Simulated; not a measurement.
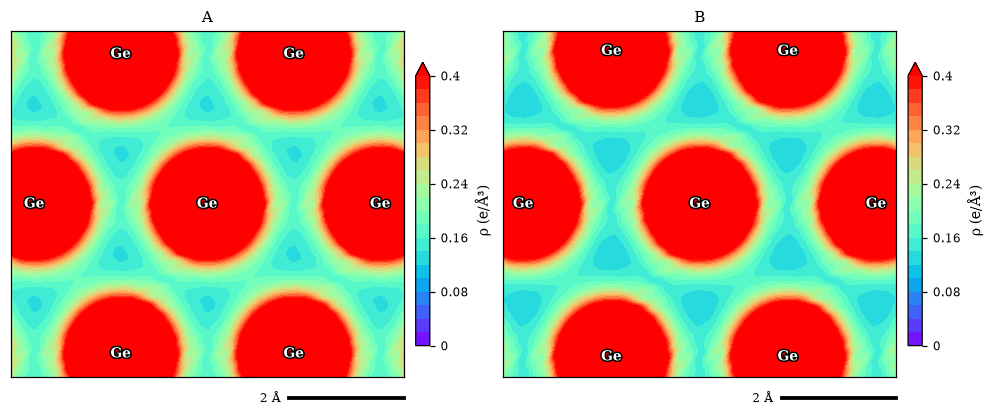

Ge. The valence charge density (pseudo) of two cells that differ in size, on the (010) plane of each (indices in the axes of the calculation cell), at one length scale and on one colour scale: B has 20.8 Å³ an atom and A 19.6.

All numbers below come from DFT, PBE, PAW with the program's default frozen-core files, scalar-relativistic.

In a PAW calculation such maps are meaningful between the atoms, not at the nuclei.

The larger cell:

```cif
data_structure
_symmetry_space_group_name_H-M 'P 1'
_symmetry_Int_Tables_number 1
_cell_length_a 3.0848
_cell_length_b 3.0848
_cell_length_c 3.0848
_cell_angle_alpha 60.000
_cell_angle_beta 60.000
_cell_angle_gamma 60.000
_cell_volume 20.76
loop_
_atom_site_label
_atom_site_type_symbol
_atom_site_fract_x
_atom_site_fract_y
_atom_site_fract_z
_atom_site_occupancy
Ge1 Ge 0.00000 0.00000 0.00000 1
```

The smaller cell: a = 3.025 Å, b = 3.025 Å, c = 3.025 Å, α = 60.00°, β = 60.00°, γ = 60.00°.

What changes from the larger cell to the smaller?

Answer. From the larger cell to the smaller, Ge–Ge goes from 3.08 to 3.03 Å, and the density at its midpoint from 0.14 to 0.16 e/Å³; the pressure goes from −3.3 to 0.0 GPa.

Of two timed runs behind this, the shorter took 10 s of wall time and the longer 22 s, on one thread (processor not recorded). Launch command: `dft run input.yaml --threads 1 --pin off --max-ram 2048MiB --backend cpu --events-out ev --progress --plain --runs-dir out`. The program was a development build.
